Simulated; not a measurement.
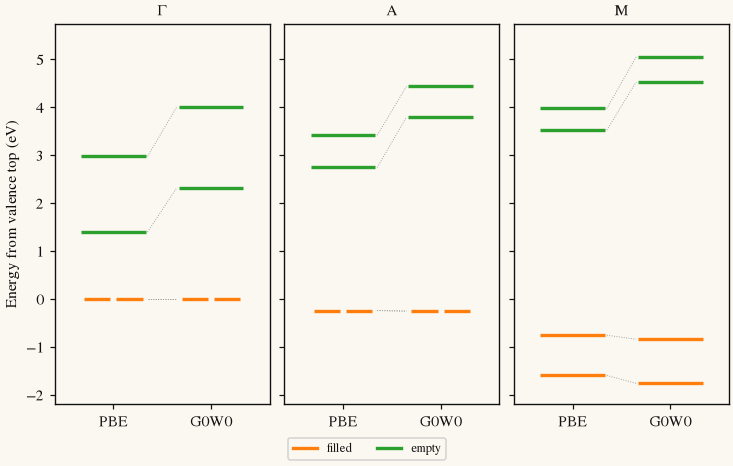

Levels at Γ, A and M in PBE and in G0W0, each set counted from its own valence top.

System: ZnCdS$_{2}$ (ordered alloy on wurtzite lattice), space group P3m1 (No. 156), 4 atoms in the cell, relaxed with r2SCAN; a = 3.965 Å, c = 6.575 Å (hexagonal axes). Starting point: PBE, built-in PAW set, no spin polarisation, no spin-orbit coupling, 6×6×2 k mesh, 420 eV cutoff, fixed occupations. Many-body step: G0W0 with empty bands 267, screening cutoff 120 eV and frequency treatment contour deformation.

### By how much does the gap open?

Over the k points that were corrected, the smallest gap goes from 1.39 eV in PBE (direct at Γ) to 2.32 eV in G0W0 (direct at Γ), a change of +0.93 eV (+67 %).

### What are the quasiparticle weights at the band edges?

The quasiparticle weight (renormalisation factor) lies between 0.74 and 0.80 for the top filled and first empty levels.

### Is the correction a rigid shift of the empty levels?

Counted from the valence top, the lowest empty level moves by +0.93 eV at Γ, +1.05 eV at A and +1.01 eV at M; over the 10 points that were corrected the shifts run from +0.78 to +1.13 eV: a spread of 0.35 eV on a mean of 0.99 eV, so one scissor shift doesn't describe this level. Only two empty levels a point were corrected, so a higher one could drop under them. The top filled level also moves against the valence top, by −0.17 eV at K.

| k point | PBE direct gap (eV) | G0W0 direct gap (eV) |
| --- | --- | --- |
| Γ | 1.39 | 2.32 |
| A | 2.99 | 4.05 |
| M | 4.28 | 5.37 |

The k mesh is coarse (spacing up to 0.48 Å⁻¹), so the values aren't converged. The filled d shell of Cd and Zn makes such GW gaps lie low. The cell was built by a generator and needn't be a form met in nature. Bands, cutoffs and mesh are finite, so these values aren't at the basis limit.

Cost: the run behind this (4 atoms in its input) took 1.9 min on 2 threads of Intel Xeon 6975P-C (Granite Rapids), with a peak memory of 0.91 GiB. Command: `dft run input.yaml --threads 2 --pin off --max-ram 2211MiB --backend cpu --events-out ev --progress --plain --runs-dir out`. The host was shared, and the program was a development build.
